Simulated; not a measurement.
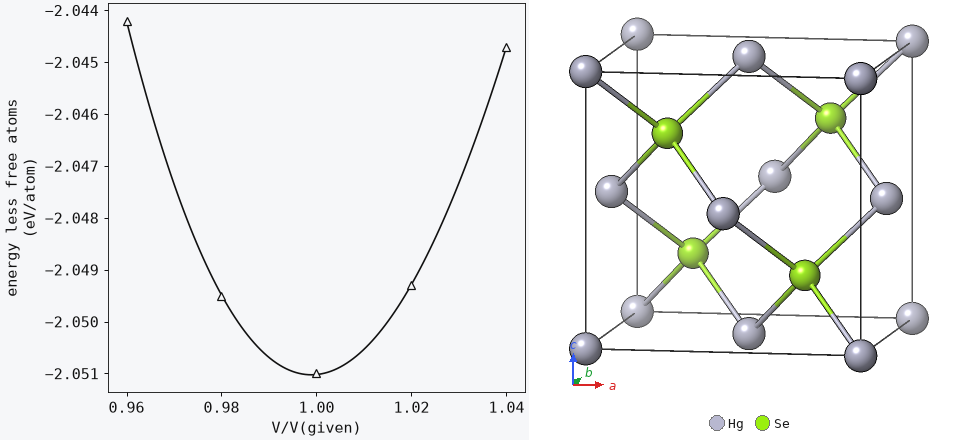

Plotted: energy less free atoms against V/V(given) for HgSe, space group F-43m (No. 216) (cell built by us, not taken from a database). The conventional cell is drawn beside the plot.

Structure:
```yaml
crystal:
  lattice:
    - [0.00000, 3.13078, 3.13078]
    - [3.13078, 0.00000, 3.13078]
    - [3.13078, 3.13078, 0.00000]
  atoms:
    - { symbol: Hg, position: [0.00000, 0.00000, 0.00000] }
    - { symbol: Se, position: [0.25000, 0.25000, 0.25000] }
```

Method: periodic Kohn-Sham DFT of a crystal at fixed atoms, scaled to the stated factor times the given cell; pressure positive in compression, energy less spherical unpolarised free atoms. Level: PBE, no spin-orbit coupling.

method all-electron LAPW; relativity scalar; k mesh 11×11×11; occupations Fermi–Dirac; smearing width 0.03 eV; basis error target 1 (meV/atom); nucleus Gaussian.

V(given) is 30.69 Å³/atom.

From this curve and the settings, what does the calculation give for the pressure at the same points?

The pressure falls from 1.889 GPa at V/V(given) 0.96 to −1.540 GPa at 1.04, and changes sign near 1.00.

```csv
V/V(given),pressure (GPa)
0.96,1.889
0.98,0.870
1.00,-0.033
1.02,-0.833
1.04,-1.540
```

Keep in mind: no spin-orbit coupling on heavy atoms.

Run times: 5 timed runs behind this (inputs of 2 atoms) needed 34 to 48 s of wall time each (median 36 s), on one thread (processor not recorded). Launch command: `dft run input.yaml --threads 1 --pin off --max-ram 2048MiB --backend cpu --events-out ev --progress --plain --runs-dir out`. The program was a development build.
